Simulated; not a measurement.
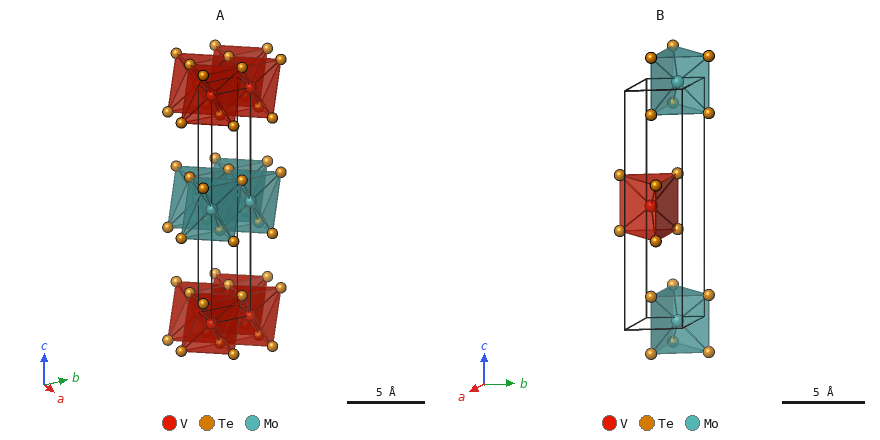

Two structures of VTe$_{4}$Mo, each relaxed to rest (conventional cells in solid outline, small ones repeated, not to one scale). Method: DFT PBE, scalar-relativistic, plane waves, PAW, with collinear spins.

**What structure does each panel show?**

A: 6 atoms a cell on a primitive hexagonal lattice, P-3m1. B: 6 atoms a cell on a primitive hexagonal lattice, P-6m2.

**Which of the two does the method prefer?**

B is lower, by 89 meV/atom at this level of theory (energies at zero smearing). Volumes: A 27.9, B 27.9 Å³/atom.

One or both may be structure types tried for this composition rather than known phases.

Run times: of two timed runs behind this, the shorter took 3.2 min of wall time and the longer 15 min, on one thread of AMD EPYC 7R43 (Zen 3) or AMD EPYC 9R45 (Zen 5). Shared hosts; development build.
